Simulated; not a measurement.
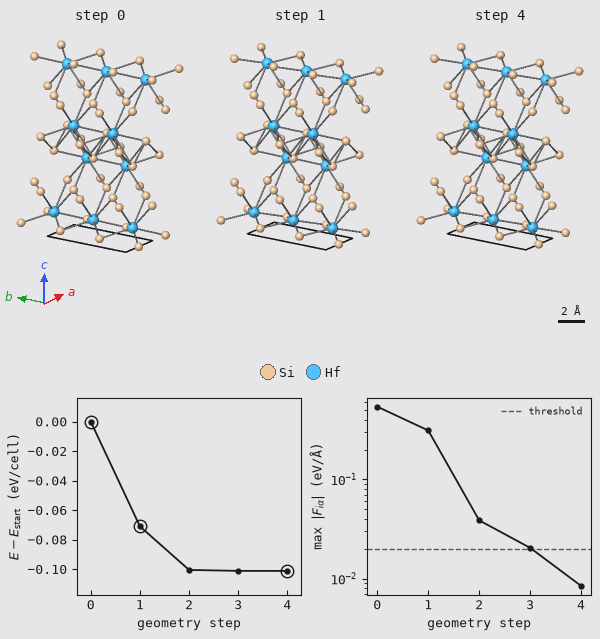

Frames of a relaxation of a slab of composition HfSi2 (cut from the Cmcm phase), marked on the history of the run. A ball-and-stick model of the 1 × 2 repeat of the cell, outlined in the plane, without the vacuum, seen from a free direction.

The slab is the (0 1 0) face of HfSi2.

These are results of an electronic-structure code, DFT PBE, scalar-relativistic, plane waves, PAW, not measurements. Set-up: plane-wave cutoff 420 eV; k-point mesh 10 × 10 × 1; occupations gaussian; smearing width 0.1 eV; no spin polarisation; dipole correction; atoms relaxed in a fixed cell; force threshold 0.02 eV/Å; at most 60 steps.

> Describe the path.

The energy falls by 0.101 eV per cell of the calculation in 4 geometry steps. Largest force component: 0.54 eV/Å at the start, 0.0084 eV/Å at the end. The largest moves relative to the structure's centre, 0.19 Å, are those of Si atoms. By element the largest moves are Si 0.19 Å, Hf 0.03 Å. The cell stays as it was. Among the contacts that change: Hf–Si 2.701 → 2.659 Å, Si–Si 2.419 → 2.432 Å, Hf–Si 2.795 → 2.785 Å, Hf–Si 2.701 → 2.693 Å. Bond angles that change, for instance: Hf–Si–Hf 147.9° → 154.9°. From step 0 to 1: Si atoms move most (0.19 Å), energy −71.0 meV per cell of the calculation. From step 1 to 4: Hf atoms move most (0.06 Å), energy −30.2 meV per cell of the calculation.

```csv
step,"E − E(0), meV/atom","largest force component, eV/Å"
0,0.00,0.5424
1,-5.92,0.3122
2,-8.37,0.0387
3,-8.43,0.0204
4,-8.43,0.0084
```

Time and hardware: a run of the PBE relaxation behind this (12 atoms in its input) took 8 min of wall time on 2 threads of Arm Neoverse V1, with a peak memory of 1.1 GiB. Command: `dft run input.yaml --threads 2 --pin off --max-ram 5632MiB --backend cpu --events-out ev --progress --plain --runs-dir out`. The host was shared with other jobs. The program was a development build.
